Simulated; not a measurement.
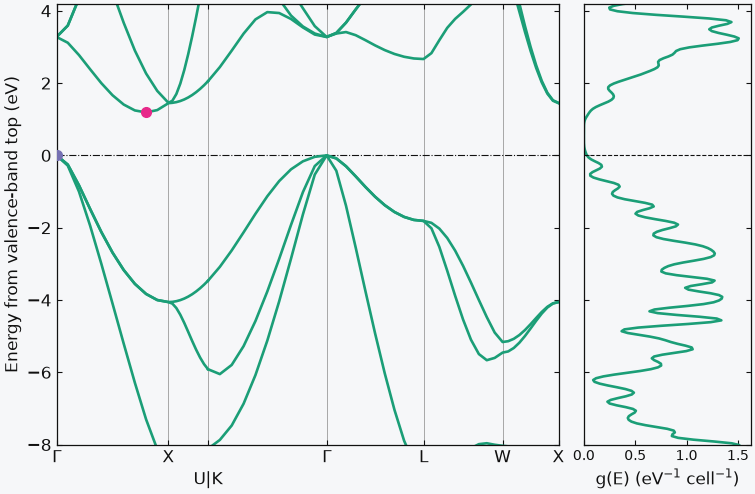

Write a caption that states what the plot shows.

Band structure and density of states of BAs, space group F-43m, 2 atoms in the cell, zincblende type. Computed with an electronic-structure code: DFT, PBE, plane waves, PAW, no spin polarisation, 10×10×10 k mesh, 420 eV cutoff. Energies are counted from the top of the valence band. The curve is built from the levels of the k mesh with Gaussians 0.3 eV wide, which also blur the band edges.

The bands leave a gap. The gap along this path is 1.19 eV and indirect, from the valence-band top at Γ to the conduction-band bottom between Γ and X; the smallest direct gap is 3.28 eV, at Γ. Three bands meet at the valence-band top at Γ: it is triply degenerate (spin aside). The direct gaps are 5.50 eV at X, 3.28 eV at Γ and 4.48 eV at L.

The PBE band structure behind this (2 atoms in its input) took 2.7 s of wall time on 2 threads of Arm Neoverse N1, with a peak memory of 0.29 GiB. The host was shared with other jobs. The program was a development build.
